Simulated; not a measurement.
Single-point calculation, with input and output: TiPbO3 (part 1 of 2)

TiPbO3 (slab, 25 atoms in the cell), computed with DFT PBEsol, scalar-relativistic, plane waves, PAW, no spin polarisation.

It belongs to a series of runs on one base structure; here: smearing: ['gaussian', 1.5]. Figures and captions count atoms from 1; the log counts them from 0 in places.

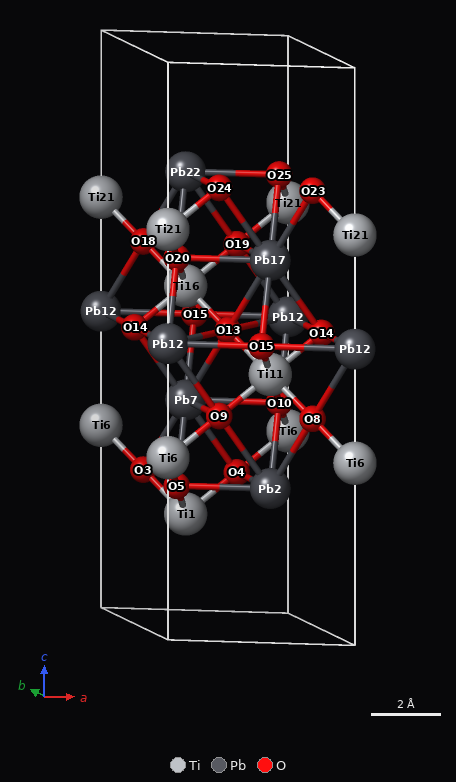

*The input geometry (ball-and-stick view of the cell of the calculation, with the vacuum cut short, seen slightly off an axis; atoms are numbered from 1 in the order of the input). An atom can appear more than once, as a periodic image.*

## Input file
```yaml
crystal:
  lattice:
    - [5.5427679635, 0.0, 0.0]
    - [-2.7713839818, 4.8001778637, 0.0]
    - [0.0, 0.0, 25.1827149549]
  atoms:
    - { symbol: Ti, position: [0.3333333333, 0.6666666667, 0.297823329] }
    - { symbol: Pb, position: [0.6666666667, 0.3333333333, 0.3427514781] }
    - { symbol: O, position: [0.1666666667, 0.8333333333, 0.3427514781] }
    - { symbol: O, position: [0.6666666667, 0.8333333333, 0.3427514781] }
    - { symbol: O, position: [0.1666666667, 0.3333333333, 0.3427514781] }
    - { symbol: Ti, position: [0.0, 0.0, 0.3876796272] }
    - { symbol: Pb, position: [0.3333333333, 0.6666666667, 0.4326077763] }
    - { symbol: O, position: [0.8333333333, 0.1666666667, 0.4326077763] }
    - { symbol: O, position: [0.3333333333, 0.1666666667, 0.4326077763] }
    - { symbol: O, position: [0.8333333333, 0.6666666667, 0.4326077763] }
    - { symbol: Ti, position: [0.6666666667, 0.3333333333, 0.4775359254] }
    - { symbol: Pb, position: [0.0, 0.0, 0.5224640746] }
    - { symbol: O, position: [0.5, 0.5, 0.5224640746] }
    - { symbol: O, position: [0.0, 0.5, 0.5224640746] }
    - { symbol: O, position: [0.5, 0.0, 0.5224640746] }
    - { symbol: Ti, position: [0.3333333333, 0.6666666667, 0.5673922237] }
    - { symbol: Pb, position: [0.6666666667, 0.3333333333, 0.6123203728] }
    - { symbol: O, position: [0.1666666667, 0.8333333333, 0.6123203728] }
    - { symbol: O, position: [0.6666666667, 0.8333333333, 0.6123203728] }
    - { symbol: O, position: [0.1666666667, 0.3333333333, 0.6123203728] }
    - { symbol: Ti, position: [0.0, 0.0, 0.6572485219] }
    - { symbol: Pb, position: [0.3333333333, 0.6666666667, 0.702176671] }
    - { symbol: O, position: [0.8333333333, 0.1666666667, 0.702176671] }
    - { symbol: O, position: [0.3333333333, 0.1666666667, 0.702176671] }
    - { symbol: O, position: [0.8333333333, 0.6666666667, 0.702176671] }
basis:
  ecutwfc: 420
kpoints:
  mp_grid: { grid: [6, 6, 1] }
hamiltonian:
  xc: pbesol
scf:
  occupations: { method: gaussian, width: 1.5 }
output:
  forces: true
  stress: true
  eigenvalues: true
efield:
  axis: 3
  dipole_correction: true
  ramp_width: 0.04
```

Run on 4 threads of Arm Neoverse V2, 24 GiB of memory available, shared host.

Run as:
```bash
dft run input.yaml --threads 4 --pin off --max-ram 9216MiB --backend cpu --events-out ev --progress --plain --runs-dir out
```

## What the program printed
```
band count auto-derived: 170 (N_el = 220.0; filled up to band 110; 135 by the electrons, moments and atoms)
Engine: dft, aarch64-unknown-linux-gnu
Pseudopotentials: kind: paw
Pseudopotential: Ti, paw, valence charge 12, recommended cutoff 420 eV (normal), Ti.paw
Pseudopotential: Pb, paw, valence charge 14, recommended cutoff 420 eV (normal), Pb.paw
Pseudopotential: O, paw, valence charge 6, recommended cutoff 420 eV (normal), O.paw
Functional definition: PBEsol
  exchange = pbesol_x
  correlation = pbesol_c
Crystal: 25 atoms, lattice volume = 670.018 Å³
Basis set: ecut = 420 eV, 13153 PW (Γ), exchange–correlation on 80×80×360 points (8 copies of the dense FFT grid, shifted against one another)
Bands: 170, of which v1, the nominal top of the filled ones, is band 110 counted from 1 (109 counted from 0)
Symmetry: 6 space group operations
Space group: P3m1 (ITA 156), of the structure as read, at distance tolerance 8.8e-5 Å
k-points: 7 of 36 (time reversal used)
Non-local potential: Ti, projectors of the file, l = 0: 3, l = 1: 2, l = 2: 3, l = 3: 1
Non-local potential: Pb, projectors of the file, l = 0: 2, l = 1: 2, l = 2: 2, l = 3: 2
Non-local potential: O, projectors of the file, l = 0: 2, l = 1: 2, l = 2: 1
PAW form: soft (Blöchl's): semilocal exchange-correlation on the pseudo side does not see the compensation charge
PAW frozen core: Ti, regenerated for the run's functional, and the local potential with it (the file was generated under x = pbe(κ = 0.804, μ = 0.2195149727645171), c = pbe(β = 0.06672455060314922))
PAW frozen core: Pb, regenerated for the run's functional, and the local potential with it (the file was generated under x = pbe(κ = 0.804, μ = 0.2195149727645171), c = pbe(β = 0.06672455060314922))
PAW frozen core: O, regenerated for the run's functional, and the local potential with it (the file was generated under x = pbe(κ = 0.804, μ = 0.2195149727645171), c = pbe(β = 0.06672455060314922))
PAW one-centre angular grid: Ti, 590 points (default); XC on 64 Gauss nodes
PAW one-centre angular grid: Pb, 590 points (default); XC on 64 Gauss nodes
PAW one-centre angular grid: O, 110 points (default); XC on 64 Gauss nodes
Initial density: superposition of atomic densities (neutral atoms: chi_scale 0, normalization atom), corrected by the library's trained network
Initial wavefunctions: pseudopotential atomic-orbital guess
Functional: x = pbesol(κ = 0.804, μ = 0.12345679012345678), c = pbesol(β = 0.046)
SCF iter   1: F=—  HF=-79573.309907 eV  |F-HF|=—  |Δ(HF+E_count)|=         —  Δρ=4.90e-2  dr2=1.70e2  ethr=1.77e-3  p=-0.582 e·Å  D=-1.57e-1 V/Å  ΔV_dip=3.96 eV  dr2_dipole=1.16e2  V_vac-E_F(+/−)=6.69/2.73 eV  ⟨swp⟩=11.1  Hψ=6434  notcnv=0
efield: sawtooth ramp at fractional position 0.9800 (placed from the atoms, in the widest stretch of the axis that holds none; the zero of the levels goes with the place), width 0.0400; the density the first Hamiltonian is built on has a dipole p = -0.582 e·Å; the dipole correction subtracts the counter field D = -1.57e-1 V/Å, which shifts the + side's vacuum level by +3.96 eV against the − side's; the planar-averaged density in the ramp window peaks in size at 1.2e-5 e/Å³
preconditioner: auto → LDOS  [metal: Δε(μ)=0.006 eV  Ē_g=14.379 eV  σ=1.500 eV  W_gap=0.00  n_scr=108 (ndim 8)  ℏωp=19.2 eV  f_vac=0.498  D(μ)=11.69/eV (n_scr^D=68)  β→1.0]
SCF iter   2: F=—  HF=-79571.015311 eV  |F-HF|=—  |Δ(HF+E_count)|=    2.29e0  Δρ=1.39e-2  dr2=4.52e0  ethr=1.77e-3  p=-0.343 e·Å  D=-9.25e-2 V/Å  ΔV_dip=2.33 eV  dr2_dipole=2.36e0  V_vac-E_F(+/−)=5.84/3.51 eV  ⟨swp⟩=2.0  Hψ=1640  notcnv=0
SCF iter   3: F=—  HF=-79571.118122 eV  |F-HF|=—  |Δ(HF+E_count)|=   1.03e-1  Δρ=1.65e-2  dr2=1.88e0  ethr=1.77e-3  p=-0.318 e·Å  D=-8.59e-2 V/Å  ΔV_dip=2.16 eV  dr2_dipole=6.81e-2  V_vac-E_F(+/−)=5.81/3.65 eV  ⟨swp⟩=2.0  Hψ=1489  notcnv=0
SCF iter   4: F=—  HF=-79570.819706 eV  |F-HF|=—  |Δ(HF+E_count)|=   2.98e-1  Δρ=1.13e-3  dr2=8.86e-2  ethr=8.55e-4  p=-0.306 e·Å  D=-8.25e-2 V/Å  ΔV_dip=2.08 eV  dr2_dipole=5.72e-2  V_vac-E_F(+/−)=5.74/3.66 eV  ⟨swp⟩=2.0  Hψ=1539  notcnv=0
SCF iter   5: F=—  HF=-79570.823179 eV  |F-HF|=—  |Δ(HF+E_count)|=   3.47e-3  Δρ=4.46e-4  dr2=1.00e-2  ethr=4.03e-5  p=-0.300 e·Å  D=-8.11e-2 V/Å  ΔV_dip=2.04 eV  dr2_dipole=5.99e-3  V_vac-E_F(+/−)=5.72/3.68 eV  ⟨swp⟩=1.4  Hψ=1191  notcnv=0
SCF iter   6: F=—  HF=-79570.823779 eV  |F-HF|=—  |Δ(HF+E_count)|=   6.00e-4  Δρ=8.61e-5  dr2=1.78e-4  ethr=4.57e-6  p=-0.299 e·Å  D=-8.09e-2 V/Å  ΔV_dip=2.04 eV  dr2_dipole=7.18e-5  V_vac-E_F(+/−)=5.72/3.68 eV  ⟨swp⟩=2.0  Hψ=1474  notcnv=0
SCF iter   7: F=—  HF=-79570.823831 eV  |F-HF|=—  |Δ(HF+E_count)|=   5.25e-5  Δρ=3.21e-5  dr2=2.57e-5  ethr=8.08e-8  p=-0.299 e·Å  D=-8.09e-2 V/Å  ΔV_dip=2.04 eV  dr2_dipole=1.15e-5  V_vac-E_F(+/−)=5.72/3.68 eV  ⟨swp⟩=2.1  Hψ=1779  notcnv=0
SCF iter   8: F=—  HF=-79570.823931 eV  |F-HF|=—  |Δ(HF+E_count)|=   1.00e-4  Δρ=1.67e-5  dr2=7.02e-6  ethr=1.17e-8  p=-0.300 e·Å  D=-8.09e-2 V/Å  ΔV_dip=2.04 eV  dr2_dipole=4.33e-6  V_vac-E_F(+/−)=5.72/3.68 eV  ⟨swp⟩=2.3  Hψ=1410  notcnv=0
SCF iter   9: F=—  HF=-79570.823932 eV  |F-HF|=—  |Δ(HF+E_count)|=   6.26e-7  Δρ=5.27e-6  dr2=4.18e-7  ethr=3.19e-9  p=-0.300 e·Å  D=-8.10e-2 V/Å  ΔV_dip=2.04 eV  dr2_dipole=1.05e-7  V_vac-E_F(+/−)=5.72/3.68 eV  ⟨swp⟩=2.0  Hψ=1243  notcnv=0
SCF iter  10: F=-79570.823932 eV  HF=-79570.823932 eV  |F-HF|=4.15e-8  |Δ(HF+E_count)|=   5.81e-7  Δρ=2.05e-6  dr2=4.61e-8  ethr=4.55e-11  p=-0.300 e·Å  D=-8.10e-2 V/Å  ΔV_dip=2.04 eV  dr2_dipole=1.27e-9  V_vac-E_F(+/−)=5.72/3.68 eV  ⟨swp⟩=18.0  Hψ=6480  notcnv=0
SCF 1 converged in 10 iterations: F = -79570.823932 eV  dr2 = 4.61e-8
  greatest PAW one-centre occupation: 0.999 electrons in one spin orbital (limit 2), on the Ti atom at site 20 (counted from 0), in its partial waves of l = 0
```

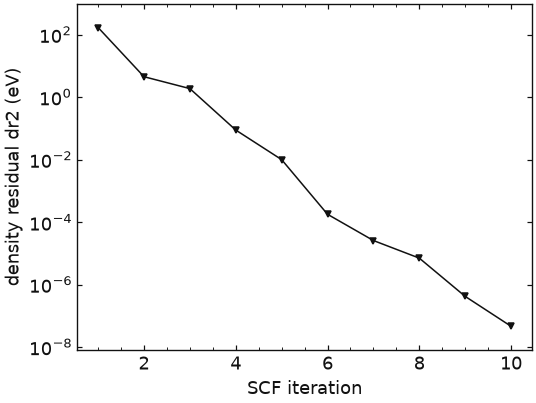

*Convergence of the self-consistent field: density residual dr2 against the SCF iteration.*

The residual falls at every step.

```
SCF converged after 10 iterations
Free energy (F): -79570.823932 eV
Harris-Foulkes:  -79570.823932 eV  (|F-HF|=4.15e-8)
Internal energy: -79562.593042 eV  (E = F + TS)
E sigma→0 (E₀):  -79566.708487 eV
Entropy (-TS):   -8.230890 eV (-329.236 meV/atom)
Fermi energy:    2.797348 eV
Dipole field:    D = -0.081052 V/Å  (p = -0.300117 e·Å, saw-weighted, corrected)
Work function:   Φ+ = 5.7205 eV   Φ− = 3.6793 eV
Levels:          The Fermi level and band energies are counted from a zero that moves with the ramp; work functions are not
--- Per-component energies (eV) ---
  E_band       = -2695.016626
  E_kinetic    = 5397.584175
  E_local      = -223347.685282  (includes V_loc(G=0)·N_el)
  E_nonlocal   = 2515.894389
  E_hartree    = 109211.498688
  E_xc         = -2672.600132
  E_vxc        = -2673.830811  (∫ρ·V_xc dr)
  E_paw        = -58644.827804  (= ΣΔE_a)
  E_vpaw       = -3014.612332  (= ΣTr[D̂ρ^β])
  E_aug_tail   = 0.036559  (compensation charges beyond the density's cutoff)
  E_efield     = 0.012163  (sawtooth field / dipole correction)
  E_vefield    = 4.609514  (∫n·V_field dr)
  E_ewald      = 87975.957379
  E_core_change = 1.536823  (= ΣΔE_core)
  E_smearing   = -8.230890  (= −TS)
  E_closure    = 0.000000  (closes the sum)
  Σ components = -79570.823932   (vs F -79570.823932, Δ=0.00e0)
--- Forces (eV/Å), atoms counted from 1 ---
  atom   1  Ti     0.00000000    -0.00000000     4.42685175
  atom   2  Pb     0.00000000    -0.00000000     0.64730588
  atom   3  O      1.12319010    -0.64847411    -1.63277609
  atom   4  O     -1.12319010    -0.64847411    -1.63277609
  atom   5  O     -0.00000000     1.29694822    -1.63277609
  atom   6  Ti     0.00000000     0.00000000     0.09425199
  atom   7  Pb     0.00000000    -0.00000000     0.22001778
  atom   8  O      0.00778234    -0.00449314    -0.32887721
  atom   9  O     -0.00778234    -0.00449314    -0.32887721
  atom  10  O     -0.00000000     0.00898628    -0.32887721
  atom  11  Ti     0.00000000    -0.00000000     0.39626553
  atom  12  Pb     0.00000000    -0.00000000     0.21068556
  atom  13  O      0.01982716    -0.01144722    -0.22011002
  atom  14  O     -0.01982716    -0.01144722    -0.22011002
  atom  15  O     -0.00000000     0.02289443    -0.22011002
  atom  16  Ti     0.00000000    -0.00000000     0.37960758
  atom  17  Pb     0.00000000    -0.00000000     1.46298429
  atom  18  O      0.47891332    -0.27650073    -0.46925597
  atom  19  O     -0.47891332    -0.27650073    -0.46925597
  atom  20  O     -0.00000000     0.55300147    -0.46925597
  atom  21  Ti     0.00000000    -0.00000000     2.98102889
  atom  22  Pb     0.00000000    -0.00000000     0.16938707
  atom  23  O      0.60284887    -0.34805496    -1.01172664
  atom  24  O     -0.60284887    -0.34805496    -1.01172664
  atom  25  O     -0.00000000     0.69610992    -1.01172664
  max |Σ_I F_I| component: 1.49e-4 eV/Å
--- Stress (GPa, compression-positive) ---
       -0.920834       0.000000      -0.000000
        0.000000      -0.920834       0.000000
       -0.000000       0.000000      -1.706670
  P = ⅓ Tr σ = -1.1828 GPa (-11.828 kbar)
--- Band table (eV; the first three rows and the last of 7) ---
```

Run time: the PBEsol single point behind this (25 atoms in its input) took 32 s on 4 threads of Arm Neoverse V2. The machine was shared, so the time is rough. The program was a development build.
